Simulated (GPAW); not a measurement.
## free-standing triangular Ti monolayer, spacing 2.603 A: a list in the functional

How far do the magnetic results of free-standing triangular Ti monolayer, spacing 2.603 A hang on the functional?

Method: several functionals; plane waves with GPAW's PAW setups, scalar-relativistic, in GPAW 26.7.0.

**1. The structure**

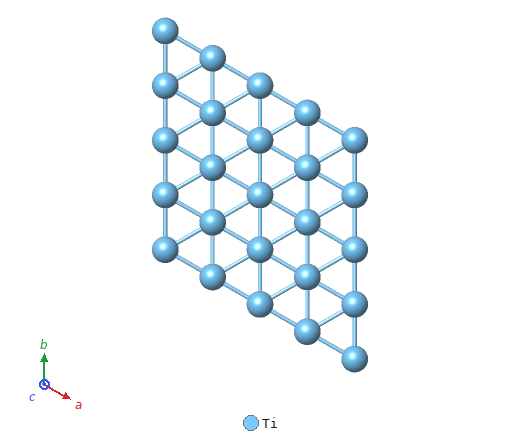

Start, viewed from above; titanium blue. 4×4×1 cells are drawn. Some periodic images of atoms are drawn too.

The cell holds 1 atom: 1 Ti. Cell: a = 2.603 Å, b = 2.603 Å, c = 14.000 Å, α = 90.0°, β = 90.0°, γ = 120.0°. model lattice. Vacuum lies along c.

**2. Set 1 (LDA), start ferro +**

Each set takes another functional on the same cell and mesh.

order1.py reads:

```python
import json
import numpy as np
from ase import Atoms
from ase.parallel import paropen, parprint
from gpaw import GPAW

atoms = Atoms(['Ti'],
    cell=[[2.603, 0.0, 0.0],
         [-1.3015, 2.254264, 0.0],
         [0.0, 0.0, 14.0]],
    scaled_positions=[[0.0, 0.0, 0.5]],
    pbc=True,
    magmoms=[1.0])
atoms.calc = GPAW(mode={'name': 'pw', 'ecut': 600},
    xc='LDA',
    kpts={'size': (12, 12, 1), 'gamma': True},
    occupations={'name': 'fermi-dirac', 'width': 0.1},
    convergence={'density': 1e-05, 'energy': 1e-05},
    maxiter=200,
    symmetry={'tolerance': 1e-4},
    txt='order1.txt')
e = atoms.get_potential_energy(force_consistent=True)
res = {'free_energy': e, 'energy_sigma0': atoms.get_potential_energy(), 'fermi_energy': atoms.calc.get_fermi_level()}
res['moments'] = atoms.get_magnetic_moments().tolist()
res['total'] = atoms.get_magnetic_moment()
parprint('site moments (muB):', np.round(res['moments'], 3))
parprint(f"total moment: {res['total']:.3f} muB")
parprint(f'free energy: {e:.6f} eV')
atoms.calc.write('order1.gpw')
with paropen('results.json', 'w') as f:
    json.dump(res, f)
```

Command:

```sh
$ OMP_NUM_THREADS=1 python3 order1.py > order1.log
```

Numbers of over 12 decimals in the logs are rounded to 6 here.

The log of the run:

```text
site moments (muB): [-0.]
total moment: -0.000 muB
free energy: -5.510367 eV

--- order1.txt ---
Input parameters:
  mode=PW(ecut=600),
  convergence={'density': 1e-05, 'energy': 1e-05},
  kpts=MonkhorstPack(size=(12, 12, 1), gamma=True),
  maxiter=200,
  occupations=Occupations(name='fermi-dirac', width=0.1),
  symmetry=Symmetry(tolerance=0.0001),
  xc=XC(name='LDA')

Diagonalizing LCAO Hamiltonian
Converting LCAO to pw mode

       Ti

Atoms  # Å, Bohr magnetons
|   | symbol |        x |        y |        z |    initial magnetic moments |
|---|--------|----------|----------|----------|-----------------------------|
| 0 |     Ti | 0.000000 | 0.000000 | 7.000000 | ( 0.0000,  0.0000,  1.0000) |

Unit cell  # Å
| periodic |         x |        y |         z |   lengths |     angles |
|----------|-----------|----------|-----------|-----------|------------|
|      yes |  2.603000 | 0.000000 |  0.000000 |  2.603000 |  90.000000 |
|      yes | -1.301500 | 2.254264 |  0.000000 |  2.603000 |  90.000000 |
|      yes |  0.000000 | 0.000000 | 14.000000 | 14.000000 | 120.000001 |

Number of symmetries: 24

BZ-sampling:
  Number of BZ points: 144
  Number of IBZ points: 19

  Monkhorst-Pack size: [12, 12, 1]
  Monkhorst-Pack shift: [0.041667, 0.041667, 0.0]

Plane wave coefficients: 2753
Cutoff: 600.0 eV

Spin-components: 2 (collinear spins)
Bands:           12
Projectors:      6
Spin-degeneracy: 1
Datatype:        complex128

Parallelization:
  kpt:    1
  domain: 1
  band:   1

Density:
  Valence electrons: 12.0
  Components: 2
  Grid points: [15 15 80]
  Charge: 0.0  # |e|

Potential:
  Grid points: [15 15 80]

[... setups left out ...]
Reference energy: -23173.949059  # eV

eigensolver:
  PPCG
  Converge bands: occupied
  niter=2

density mixing:
  MSR1-Mixer
  Pratt-step length: 0.05
  Maximum mixing coefficient: 0.75
  Old densities: 10
  SVD Regularization: 0.005
  Good broyden scale: 1.0
  Trust region scale: 1.0
  Backstep threshold: 4.0
  History deletion threshold: 6.0
  Fourier metric: weight=20.0, sigma=0.015

occupation numbers:
  Fermi-Dirac:
    width: 0.1000  # eV

poisson solver:
  ecut: 4800.0  # eV

xc functional:
  name: None

convergence criteria:
- Maximum integral of absolute [dens]ity change: 1e-05 electrons / valence electron
- Maximum [total energy] change in last 3 cyles: 1e-05 eV / valence electron
- Maximum integral of absolute [eigenst]ate change: 4e-08 eV^2 / valence electron
maximum number of iterations: 200

SCF iterations
|iter     |      energy | eigst |  dens |  magmom |
|---------|-------------|-------|-------|---------|
|iter:   1|       0s |   -6.054182 | +0.17 |       |  +1.0039|
|iter:   2|       1s |   -5.899174 | -1.96 | -0.87 |  +0.9902|
|iter:   3|       2s |   -5.422534 | -0.94 | -0.92 |  +0.8583|
|iter:   4|       3s |   -5.445400 | -2.41 | -1.40 |  +0.7287|
|iter:   5|       4s |   -5.458896 | -2.38 | -1.57 |  +0.5784|
|iter:   6|       5s |   -5.465022 | -2.88 | -1.71 |  +0.3816|
|iter:   7|       6s |   -5.467494 | -4.00 | -2.05 |  +0.2429|
|iter:   8|       7s |   -5.468223 | -4.38 | -2.34 |  +0.1753|
|iter:   9|       8s |   -5.469019 | -3.73 | -2.57 |  +0.0321|
|iter:  10|       9s |   -5.469123 | -4.69 | -3.02 |  +0.0025|
|iter:  11|      10s |   -5.469137c| -6.41 | -3.71 |  +0.0005|
|iter:  12|      11s |   -5.469134c| -7.47c| -4.36 |  -0.0001|
|iter:  13|      12s |   -5.469136c| -7.92c| -4.76 |  -0.0001|
|iter:  14|      12s |   -5.469135c| -8.27c| -5.47c|  -0.0000|

Converged in 14 steps
Energy contributions relative to reference atoms: (reference = -23173.949059)

Energy contributions:
  Kinetic:           3.243164
  Coulomb:          -0.873782
  Zero:             -0.090616
  External:          0.000000
  Xc:               -7.706670
  Entropy:          -0.082464
  Spinorbit:         0.000000
  ----------------------------
  Free energy:      -5.510367
  Extrapolated:     -5.469135

dipole moment: (-4.137196, -7.165834, 0.000000)  # |e|*Ang

Total magnetic moment: (0.000000, 0.000000, -0.000025)

Local magnetic moments
|        x |        y |         z |
|----------|----------|-----------|
| 0.000000 | 0.000000 | -0.000009 |  # Ti   0

Fermi level: -1.913
Eigenvalues  # (at kpt = [-0.000, -0.000, 0.000])
| band index |      eig [eV] | occ [0-1] |      eig [eV] | occ [0-1] |
|------------|---------------|-----------|---------------|-----------|
|          0 |       -57.803 |     1.000 |       -57.803 |     1.000 |
|          1 |       -34.381 |     1.000 |       -34.381 |     1.000 |
|          2 |       -33.604 |     1.000 |       -33.604 |     1.000 |
|          3 |       -33.604 |     1.000 |       -33.604 |     1.000 |
|          4 |        -6.049 |     1.000 |        -6.049 |     1.000 |
|          5 |        -2.392 |     0.992 |        -2.392 |     0.992 |
|          6 |        -1.727 |     0.135 |        -1.727 |     0.135 |
|          7 |        -0.652 |     0.000 |        -0.652 |     0.000 |
|          8 |        -0.652 |     0.000 |        -0.652 |     0.000 |
|          9 |         1.771 |     0.000 |         1.771 |     0.000 |
|         10 |         1.771 |     0.000 |         1.771 |     0.000 |
|         11 |         2.298 |     0.000 |         2.298 |     0.000 |

No gap
No difference between direct/indirect transitions
```

It took 16 s on 1 MPI rank of Intel Xeon Platinum 8488C (Sapphire Rapids), shared host; peak memory 0.19 GiB.

The spin moment in the augmentation sphere vanishes on all atoms.

Read from the output:

```
final state : non-magnetic
```

After 14 cycles the seed has died away: no moment is left.

**3. Set 1 (LDA), start antiferro q=(0,1/2,0) +-**

The second start gives the energy difference between the two end states, the quantity that is followed from set to set. Its q is in fractions of the reciprocal vectors of the first run's cell.

order2.py is the script of step 2 with these lines changed:

```diff
@@ -6,12 +6,13 @@
 
-atoms = Atoms(['Ti'],
+atoms = Atoms(['Ti', 'Ti'],
     cell=[[2.603, 0.0, 0.0],
-         [-1.3015, 2.254264, 0.0],
+         [-2.603, 4.508528, 0.0],
          [0.0, 0.0, 14.0]],
-    scaled_positions=[[0.0, 0.0, 0.5]],
+    scaled_positions=[[0.0, 0.0, 0.5],
+         [0.0, 0.5, 0.5]],
     pbc=True,
-    magmoms=[1.0])
+    magmoms=[1.0, -1.0])
 atoms.calc = GPAW(mode={'name': 'pw', 'ecut': 600},
     xc='LDA',
-    kpts={'size': (12, 12, 1), 'gamma': True},
+    kpts={'size': (12, 6, 1), 'gamma': True},
     occupations={'name': 'fermi-dirac', 'width': 0.1},
@@ -20,3 +21,3 @@
     symmetry={'tolerance': 1e-4},
-    txt='order1.txt')
+    txt='order2.txt')
 e = atoms.get_potential_energy(force_consistent=True)
@@ -28,3 +29,3 @@
 parprint(f'free energy: {e:.6f} eV')
-atoms.calc.write('order1.gpw')
+atoms.calc.write('order2.gpw')
 with paropen('results.json', 'w') as f:
```

Command:

```sh
$ OMP_NUM_THREADS=1 python3 order2.py > order2.log
```

The log of the run:

```text
site moments (muB): [ 0. -0.]
total moment: -0.000 muB
free energy: -11.020794 eV

--- order2.txt ---
Input parameters:
  mode=PW(ecut=600),
  convergence={'density': 1e-05, 'energy': 1e-05},
  kpts=MonkhorstPack(size=(12, 6, 1), gamma=True),
  maxiter=200,
  occupations=Occupations(name='fermi-dirac', width=0.1),
  symmetry=Symmetry(tolerance=0.0001),
  xc=XC(name='LDA')

Diagonalizing LCAO Hamiltonian
Converting LCAO to pw mode

         Ti
          Ti

Atoms  # Å, Bohr magnetons
|   | symbol |         x |        y |        z |    initial magnetic moments |
|---|--------|-----------|----------|----------|-----------------------------|
| 0 |     Ti |  0.000000 | 0.000000 | 7.000000 | ( 0.0000,  0.0000,  1.0000) |
| 1 |     Ti | -1.301500 | 2.254264 | 7.000000 | ( 0.0000,  0.0000, -1.0000) |

Number of symmetries: 4

BZ-sampling:
  Number of BZ points: 72
  Number of IBZ points: 38

  Monkhorst-Pack size: [12, 6, 1]
  Monkhorst-Pack shift: [0.041667, 0.083333, 0.0]

Plane wave coefficients: 5506
Cutoff: 600.0 eV

Spin-components: 2 (collinear spins)
Bands:           19
Projectors:      12
Spin-degeneracy: 1
Datatype:        complex128

Parallelization:
  kpt:    1
  domain: 1
  band:   1

Density:
  Valence electrons: 24.0
  Components: 2
  Grid points: [15 30 80]
  Charge: 0.0  # |e|

Potential:
  Grid points: [15 30 80]

[... setups left out ...]
Reference energy: -46347.898119  # eV

convergence criteria:
- Maximum integral of absolute [dens]ity change: 1e-05 electrons / valence electron
- Maximum [total energy] change in last 3 cyles: 1e-05 eV / valence electron
[...]
|iter:  12|      87s |  -10.938329c| -6.45 | -4.87 |  -0.0000|
|iter:  13|      94s |  -10.938329c| -6.99 | -4.78 |  -0.0000|
|iter:  14|      99s |  -10.938329c| -7.36 | -5.19c|  -0.0000|
|iter:  15|     103s |  -10.938329c| -7.67c| -5.62c|  -0.0000|

Converged in 15 steps
Energy contributions relative to reference atoms: (reference = -46347.898119)

Energy contributions:
  Kinetic:           6.486138
  Coulomb:          -1.747332
  Zero:             -0.181285
  External:          0.000000
  Xc:              -15.413385
  Entropy:          -0.164930
  Spinorbit:         0.000000
  ----------------------------
  Free energy:     -11.020794
  Extrapolated:    -10.938329

dipole moment: (-8.274391, -14.331665, 0.000001)  # |e|*Ang

Total magnetic moment: (0.000000, 0.000000, -0.000000)

Local magnetic moments
|        x |        y |         z |
|----------|----------|-----------|
| 0.000000 | 0.000000 |  0.000032 |  # Ti   0
| 0.000000 | 0.000000 | -0.000031 |  # Ti   1

Fermi level: -1.913
Eigenvalues  # (at kpt = [-0.000, 0.000, 0.000])
| band index |      eig [eV] | occ [0-1] |      eig [eV] | occ [0-1] |
|------------|---------------|-----------|---------------|-----------|
|          0 |       -57.803 |     1.000 |       -57.803 |     1.000 |
|        ... |               |           |               |           |
|          4 |       -34.146 |     1.000 |       -34.146 |     1.000 |
|          5 |       -33.916 |     1.000 |       -33.916 |     1.000 |
|          6 |       -33.604 |     1.000 |       -33.604 |     1.000 |
|          7 |       -33.604 |     1.000 |       -33.604 |     1.000 |
[...]
|         15 |         0.298 |     0.000 |         0.298 |     0.000 |
|         16 |         0.991 |     0.000 |         0.991 |     0.000 |
|         17 |         1.771 |     0.000 |         1.771 |     0.000 |
|         18 |         1.771 |     0.000 |         1.771 |     0.000 |

No gap
No difference between direct/indirect transitions
```

Elapsed: 2 min, on 1 MPI rank; peak memory 0.38 GiB.

The spin moment in the augmentation sphere vanishes on all atoms.

Numbers from this step:

```
final state : non-magnetic
```

This start lies -0.0 meV a seeded atom from the first; its moments have collapsed.

**4. Set 2 (PBE), start ferro +**

order1.py is the script of step 2 with these lines changed:

```diff
@@ -14,3 +14,3 @@
 atoms.calc = GPAW(mode={'name': 'pw', 'ecut': 600},
-    xc='LDA',
+    xc='PBE',
     kpts={'size': (12, 12, 1), 'gamma': True},
```

Command:

```sh
$ OMP_NUM_THREADS=1 python3 order1.py > order1.log
```

The log of the run:

```text
site moments (muB): [-0.]
total moment: -0.000 muB
free energy: -4.798967 eV

--- order1.txt ---
Input parameters:
  mode=PW(ecut=600),
  convergence={'density': 1e-05, 'energy': 1e-05},
  kpts=MonkhorstPack(size=(12, 12, 1), gamma=True),
  maxiter=200,
  occupations=Occupations(name='fermi-dirac', width=0.1),
  symmetry=Symmetry(tolerance=0.0001),
  xc=XC(name='PBE')

Diagonalizing LCAO Hamiltonian
[...]
|          3 |       -33.663 |     1.000 |       -33.663 |     1.000 |
|          4 |        -5.854 |     1.000 |        -5.854 |     1.000 |
[...]
|          8 |        -0.395 |     0.000 |        -0.395 |     0.000 |
|          9 |         1.979 |     0.000 |         1.979 |     0.000 |
|         10 |         1.979 |     0.000 |         1.979 |     0.000 |
|         11 |         2.353 |     0.000 |         2.353 |     0.000 |

No gap
No difference between direct/indirect transitions


[key lines of the parts left out:]
Free energy:      -4.798967
Converged in 21 steps
dipole moment: (-4.120704, -7.137269, 0.000000)  # |e|*Ang
Fermi level: -1.682
```

Wall time 25 s (1 MPI rank); peak memory 0.2 GiB.

This step gave:

```
final state : non-magnetic
```

After 21 cycles the seed has died away: no moment is left.

**5. Set 2 (PBE), start antiferro q=(0,1/2,0) +-**

order2.py is the script of step 3 with these lines changed:

```diff
@@ -15,3 +15,3 @@
 atoms.calc = GPAW(mode={'name': 'pw', 'ecut': 600},
-    xc='LDA',
+    xc='PBE',
     kpts={'size': (12, 6, 1), 'gamma': True},
```

Command:

```sh
$ OMP_NUM_THREADS=1 python3 order2.py > order2.log
```

The log of the run:

```text
site moments (muB): [ 0. -0.]
total moment: 0.000 muB
free energy: -9.597917 eV

--- order2.txt ---
Input parameters:
  mode=PW(ecut=600),
  convergence={'density': 1e-05, 'energy': 1e-05},
  kpts=MonkhorstPack(size=(12, 6, 1), gamma=True),
  maxiter=200,
  occupations=Occupations(name='fermi-dirac', width=0.1),
  symmetry=Symmetry(tolerance=0.0001),
  xc=XC(name='PBE')

Diagonalizing LCAO Hamiltonian
[...]
|          6 |       -33.663 |     1.000 |       -33.663 |     1.000 |
|          7 |       -33.663 |     1.000 |       -33.663 |     1.000 |
[...]
|         15 |         0.645 |     0.000 |         0.645 |     0.000 |
|         16 |         1.211 |     0.000 |         1.211 |     0.000 |
|         17 |         1.715 |     0.000 |         1.715 |     0.000 |
|         18 |         1.979 |     0.000 |         1.979 |     0.000 |

No gap
No difference between direct/indirect transitions


[key lines of the parts left out:]
Free energy:      -9.597917
Converged in 16 steps
dipole moment: (-8.241409, -14.274538, 0.000001)  # |e|*Ang
Fermi level: -1.682
```

The job ended after 1.9 min (1 MPI rank; peak memory 0.39 GiB).

This step gave:

| Quantity | Value |
| --- | --- |
| final state | non-magnetic |

This start lies +0.0 meV a seeded atom from the first, a change of +0.0 meV since set 1; its moments have collapsed.

**6. Set 3 (revPBE), start ferro +**

order1.py is the script of step 4 with these lines changed:

```diff
@@ -14,3 +14,3 @@
 atoms.calc = GPAW(mode={'name': 'pw', 'ecut': 600},
-    xc='PBE',
+    xc='revPBE',
     kpts={'size': (12, 12, 1), 'gamma': True},
```

Command:

```sh
$ OMP_NUM_THREADS=1 python3 order1.py > order1.log
```

The log of the run:

```text
site moments (muB): [0.071]
total moment: 0.224 muB
free energy: -4.516669 eV

--- order1.txt ---
Input parameters:
  mode=PW(ecut=600),
  convergence={'density': 1e-05, 'energy': 1e-05},
  kpts=MonkhorstPack(size=(12, 12, 1), gamma=True),
  maxiter=200,
  occupations=Occupations(name='fermi-dirac', width=0.1),
  symmetry=Symmetry(tolerance=0.0001),
  xc=XC(name='revPBE')

Diagonalizing LCAO Hamiltonian
[...]
|          3 |       -33.676 |     1.000 |       -33.609 |     1.000 |
|          4 |        -5.862 |     1.000 |        -5.694 |     1.000 |
[...]
|          8 |        -0.346 |     0.000 |        -0.275 |     0.000 |
|          9 |         2.003 |     0.000 |         2.089 |     0.000 |
|         10 |         2.003 |     0.000 |         2.089 |     0.000 |
|         11 |         2.274 |     0.000 |         2.394 |     0.000 |

No gap
No difference between direct/indirect transitions


[key lines of the parts left out:]
Free energy:      -4.516669
Converged in 17 steps
dipole moment: (-4.118988, -7.134295, 0.000000)  # |e|*Ang
Fermi level: -1.598
```

The job ended after 20 s (1 MPI rank; peak memory 0.2 GiB).

This step gave:

```
magnetization  : 0.2245 μB
final state    : weakly magnetic
largest moment : 0.07086 μB
```

After 17 cycles the largest moment is only 0.071 μB.

**7. Set 3 (revPBE), start antiferro q=(0,1/2,0) +-**

order2.py is the script of step 5 with these lines changed:

```diff
@@ -15,3 +15,3 @@
 atoms.calc = GPAW(mode={'name': 'pw', 'ecut': 600},
-    xc='PBE',
+    xc='revPBE',
     kpts={'size': (12, 6, 1), 'gamma': True},
```

Command:

```sh
$ OMP_NUM_THREADS=1 python3 order2.py > order2.log
```

The log of the run:

```text
site moments (muB): [ 0. -0.]
total moment: 0.000 muB
free energy: -9.032772 eV

--- order2.txt ---
Input parameters:
  mode=PW(ecut=600),
  convergence={'density': 1e-05, 'energy': 1e-05},
  kpts=MonkhorstPack(size=(12, 6, 1), gamma=True),
  maxiter=200,
  occupations=Occupations(name='fermi-dirac', width=0.1),
  symmetry=Symmetry(tolerance=0.0001),
  xc=XC(name='revPBE')

Diagonalizing LCAO Hamiltonian
[...]
|          6 |       -33.618 |     1.000 |       -33.618 |     1.000 |
|          7 |       -33.618 |     1.000 |       -33.618 |     1.000 |
[...]
|         15 |         0.805 |     0.000 |         0.805 |     0.000 |
|         16 |         1.305 |     0.000 |         1.305 |     0.000 |
|         17 |         1.791 |     0.000 |         1.791 |     0.000 |
|         18 |         2.072 |     0.000 |         2.072 |     0.000 |

No gap
No difference between direct/indirect transitions


[key lines of the parts left out:]
Free energy:      -9.032772
Converged in 16 steps
dipole moment: (-8.237779, -14.268251, 0.000001)  # |e|*Ang
Fermi level: -1.574
```

Run time: 2 min. Hardware: 1 MPI rank; peak memory 0.39 GiB.

Read from the output:

| Property | Result |
| --- | --- |
| final state | non-magnetic |

This start lies +0.3 meV a seeded atom from the first, a change of +0.3 meV since set 2; its moments have collapsed.

**8. Set 4 (RPBE), start ferro +**

order1.py is the script of step 6 with these lines changed:

```diff
@@ -14,3 +14,3 @@
 atoms.calc = GPAW(mode={'name': 'pw', 'ecut': 600},
-    xc='revPBE',
+    xc='RPBE',
     kpts={'size': (12, 12, 1), 'gamma': True},
```

Command:

```sh
$ OMP_NUM_THREADS=1 python3 order1.py > order1.log
```

The log of the run:

```text
site moments (muB): [0.069]
total moment: 0.221 muB
free energy: -4.453144 eV

--- order1.txt ---
Input parameters:
  mode=PW(ecut=600),
  convergence={'density': 1e-05, 'energy': 1e-05},
  kpts=MonkhorstPack(size=(12, 12, 1), gamma=True),
  maxiter=200,
  occupations=Occupations(name='fermi-dirac', width=0.1),
  symmetry=Symmetry(tolerance=0.0001),
  xc=XC(name='RPBE')

Diagonalizing LCAO Hamiltonian
[...]
|          3 |       -33.679 |     1.000 |       -33.614 |     1.000 |
|          4 |        -5.845 |     1.000 |        -5.677 |     1.000 |
[...]
|          8 |        -0.326 |     0.000 |        -0.257 |     0.000 |
|          9 |         2.019 |     0.000 |         2.102 |     0.000 |
|         10 |         2.019 |     0.000 |         2.102 |     0.000 |
|         11 |         2.241 |     0.000 |         2.371 |     0.000 |

No gap
No difference between direct/indirect transitions


[key lines of the parts left out:]
Free energy:      -4.453144
Converged in 17 steps
dipole moment: (-4.117938, -7.132477, 0.000000)  # |e|*Ang
Fermi level: -1.580
```

It took 21 s on 1 MPI rank; peak memory 0.2 GiB.

Read from the output:

| Property | Result |
| --- | --- |
| magnetization | 0.2213 μB |
| final state | weakly magnetic |
| largest moment | 0.06877 μB |

After 17 cycles the largest moment is only 0.069 μB.

(Part 1 of 2 ends here.)

[Logs and program files are shortened in this print: banners, set-up blocks, solver, clock and traceback lines can be left out without a mark of their own.]

[Logs are printed without paths, hosts, clocks, repeated set-up lines and the standing remarks that a program may print on its own settings, such as how far it seeks lower states.]

[Hosts, paths, dates, database ids (printed as entryN), source tags and the programs' standing remarks are cut or masked in the printed files.]

[Where a cell is said to come from a database of computed structures, the database is the Materials Project.]
